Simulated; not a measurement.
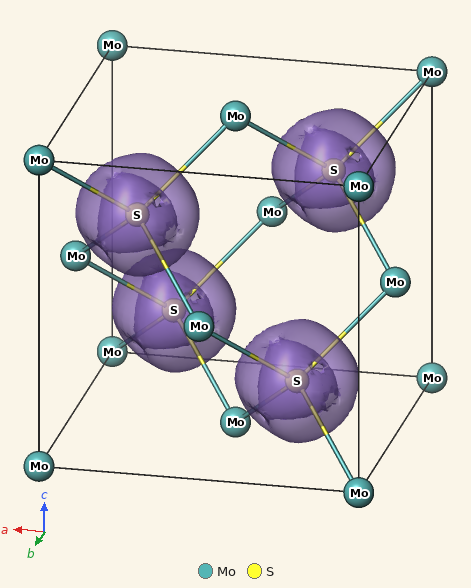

The picture shows: MoS. Isosurface of the electron localisation function at 0.75 (purple), seen at an oblique angle. Core shells and regions of very low density are left out. Sticks mark near contacts.

Space group F-43m; started from the zinc blende prototype, which need not be the ambient phase; computed without spin polarisation.

Method: DFT PBE, scalar-relativistic, plane waves, PAW.

In a PAW calculation such maps are meaningful between the atoms, not at the nuclei.

Q: Identify the bonds, lone pairs and shells in this picture.

A: The surface consists of four regions wrapped around S (the valence shell of each), counted in one cell of 8 atoms. Regions shared between cells count once. Profiles from the grid: Mo–S (2.31 Å): the ELF peaks at about 0.85 in the valence shell of S, 0.8 Å from its nucleus, and is about 0.40 at the midpoint.

Q: Metal or insulator at this level of theory?

A: It has no gap at the Fermi level in this calculation; for some compounds with open d or f shells that is a failure of the functional, or of the magnetic order tried, and not a property.

A run of the PBE cell relaxation behind this (2 atoms in its input) took 3.9 s on one thread of AMD EPYC 9R45 (Zen 5), with a peak memory of 0.44 GiB. The command was `dft run input.yaml --threads 1 --pin off --max-ram 2560MiB --backend cpu --events-out ev --progress --plain --runs-dir out`. The host was shared, so the time is rough. The program was a development build.
